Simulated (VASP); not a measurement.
```
CELL_PARAMETERS angstrom
7.73380 0.00000 0.00000
0.00000 3.86690 0.00000
0.00000 0.00000 24.17009
ATOMIC_POSITIONS crystal
Si 0.90690 0.00000 0.31444
Si 0.59310 0.00000 0.28961
Si 0.50000 0.50000 0.35859
Si 0.00000 0.50000 0.35859
Si 0.25000 0.50000 0.41515
Si 0.75000 0.50000 0.41515
Si 0.75000 0.00000 0.47172
Si 0.25000 0.00000 0.47172
Si 0.50000 0.00000 0.52828
Si 0.00000 0.00000 0.52828
Si 0.00000 0.50000 0.58485
Si 0.50000 0.50000 0.58485
Si 0.75000 0.50000 0.64141
Si 0.25000 0.50000 0.64141
Si 0.15690 0.00000 0.68556
Si 0.84310 0.00000 0.71039
```

Not relaxed (largest force 1.5 eV/Å).

Theory: VASP, Kohn-Sham DFT of a periodic cell, PBE, VASP PAW PBE potentials, recommended.

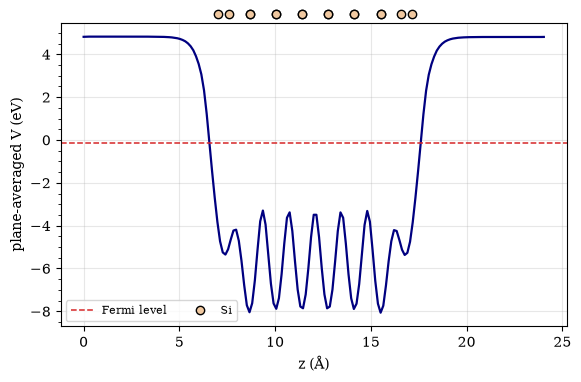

Si (slab). Plane average of the electrostatic potential energy of an electron across the slab. Circles mark the heights of the atoms.

In a PAW calculation such maps are meaningful between the atoms, not at the nuclei.

### How far above the Fermi level of the calculation is the vacuum level?

5.0 eV.

### How thick is the slab, and how wide the vacuum?

The outermost nuclei are 10.2 Å apart, in 10 atomic planes; the rest of the cell's height, 14.0 Å, is vacuum.

Timing: the VASP run behind this took 4.8 min on 4 MPI ranks of Intel Xeon Platinum 8259CL (Skylake/Cascade Lake). Command: `mpirun -np 4 vasp_std > vasp.out`. The host was shared with other jobs.
